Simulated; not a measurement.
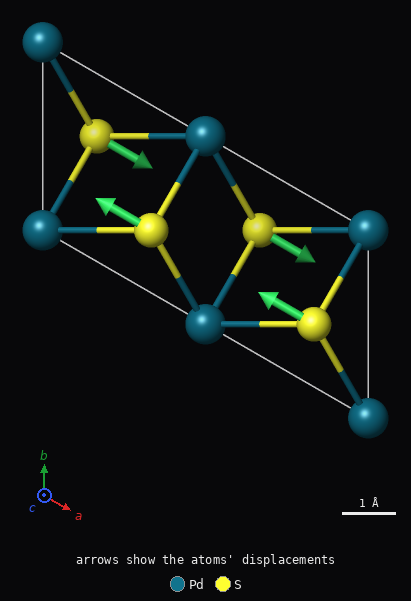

One vibrational mode of a free-standing layer of PdS₂ (a generated structure) at the zone centre. Displacements are drawn as green arrows; their common scale and sign are arbitrary. A ball-and-stick model of the 2 × 1 repeat of the cell, outlined in the plane, without the vacuum, seen along the c axis.

Method: DFT PBE, scalar-relativistic, plane waves, PAW.

Input file:
```yaml
crystal:
  lattice:
    - [3.5524159743, 0.0, 0.0]
    - [-1.7762079871, 3.0764824785, 0.0]
    - [0.0, 0.0, 29.59946636]
  atoms:
    - { symbol: Pd, position: [0.0, 0.0, 0.2871673393] }
    - { symbol: S, position: [0.3333333333, 0.6666666667, 0.2452517178] }
    - { symbol: S, position: [0.6666666667, 0.3333333333, 0.3290829609] }
  periodic: [true, true, false]
basis:
  ecutwfc: 420
kpoints:
  mp_grid: { grid: [12, 12, 1] }
hamiltonian:
  xc: pbe
scf:
  occupations: { method: fixed }
output:
  eigenvalues: true
phonons:
  method: dfpt
  eigenvectors: true
```

Run as
```bash
dft run input.yaml --threads 1 --pin off --max-ram 2048MiB --backend cpu --events-out ev --progress --plain --runs-dir out
```

Frequencies are those without the non-analytic (LO–TO) term.

Question: Give the symmetry, activity and frequency of this mode.

Answer: This is the E_g mode (doubly degenerate; one member of the set is drawn) at 264 cm⁻¹, the lowest optical level, Raman-active by symmetry. The Pd atoms stay at rest; all motion is along a of the drawn cell; atoms of one kind move against one another, with no net shift of their sublattice.

Cost: the PBE phonon run behind this took 2.7 min on one thread of Intel Xeon Platinum 8488C (Sapphire Rapids), with a peak memory of 1.2 GiB. The host was shared with other jobs. The program was a development build.
